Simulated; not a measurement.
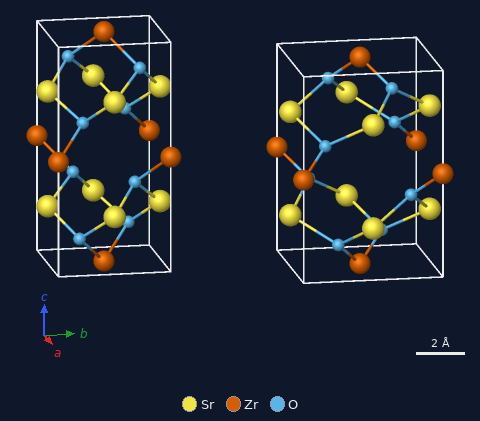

Two geometries of a crystal of Sr₂ZrO₄ (built on the Cu2HgI4-121 type type), drawn at one scale. One is the start of a relaxation, the other its converged end. A ball-and-stick model of the conventional cell (2 times the calculation's cell), seen slightly off an axis. Lengths and directions refer to the drawn axes.

Theory: DFT, PBEsol, plane waves, PAW. Set-up: plane-wave cutoff 420 eV; k-point mesh 6 × 6 × 6; occupations fermi dirac; smearing width 0.03 eV; no spin polarisation; cell and atoms relaxed; force threshold 0.01 eV/Å; at most 120 steps.

Question: Which one is relaxed?

Answer: The right one is the relaxed one. The energy falls by 1296 meV per atom in 15 accepted moves (19 points after the start). Largest force component: 6.6 eV/Å at the start, 0.00035 eV/Å at the end. Pressure: 24.17 GPa at the start and 0.00 GPa at the end. At 4 points the geometry stayed and the basis and grid were re-selected for the new cell (energy shift of 67.7 meV per atom at most each time). The largest moves relative to the cell, 0.64 Å, are those of O atoms. Zr and Sr stay in place. Cell: a = b 4.768 → 5.915 Å (+24.1 %), c 9.849 → 8.863 Å (−10.0 %). Volume +38.5 %. Some distances before and after: Sr–Sr 3.372 → 4.183 Å, O–Sr 2.044 → 2.409 Å, O–Zr 2.236 → 1.961 Å, Sr–Zr 3.427 → 3.695 Å. Bond angles that change, for instance: O–Sr–O 111.6° → 126.0°, Sr–O–Sr 111.1° → 120.5°, Sr–O–Zr 106.3° → 115.1°. The space group stays I-42m (No. 121).

Cost: the PBEsol relaxation behind this (7 atoms in its input) needed 62 s (wall time) on 4 threads of Arm Neoverse V1, with a peak memory of 0.53 GiB. Command: `dft run input.yaml --threads 4 --pin off --max-ram 4608MiB --backend cpu --events-out ev --progress --plain --runs-dir out`. The host was shared with other jobs. The program was a development build.
